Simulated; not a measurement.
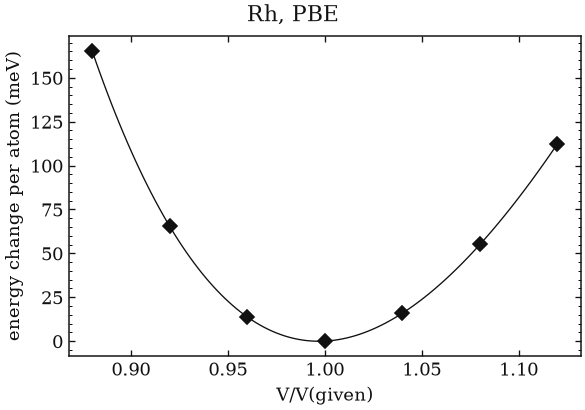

The plot gives the computed energy change per atom against V/V(given) for Rh, space group Pm-3m (No. 221).

The given structure:
```
Rh
1.0
     2.53731    0.00000    0.00000
     0.00000    2.53731    0.00000
     0.00000    0.00000    2.53731
Rh
1
Direct
  0.00000 0.00000 0.00000
```

Calculation: plane-wave DFT, scalar-relativistic PAW made under PBE with cores redone for the functional, no dispersion; the given relaxed cell is scaled uniformly, energy at zero smearing counts from the unscaled cell, pressure at the given Fermi-Dirac smearing is positive in compression. Level: PBE, no spin polarisation.

- wave cutoff: 420 eV
- smearing width: 0.1 eV
- k mesh: 14×14×14

V(given) is 16.33 Å³/atom.

This calculation gives: equilibrium volume 16.29 Å³/atom and bulk modulus 184 GPa.

Now the level changes from PBE to r2SCAN, each curve being scaled from that level's own relaxed cell. The second calculation uses wave cutoff 500 eV. What happens?

The equilibrium volume falls from 16.29 to 15.84 Å³/atom (−2.8 %) and the bulk modulus rises from 184 to 203 GPa (+10 %).

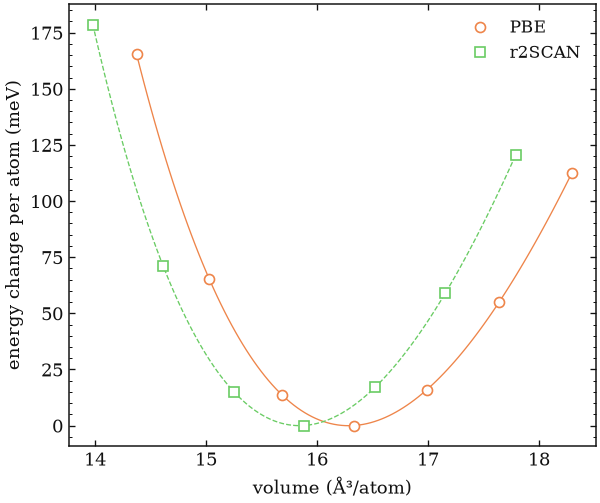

The two results together.

V0 and the bulk modulus come from third-order Birch–Murnaghan fits.

Wall time of the runs: PBE equation of state (7 runs), 2.5 to 3.6 s each; r2SCAN equation of state (7 runs), 3.9 to 6.3 s each. They ran on one thread of Intel Xeon Platinum 8259CL (Skylake/Cascade Lake). The times give a sense of scale, and aren't a controlled comparison. The hosts were shared with other jobs. The program was a development build.
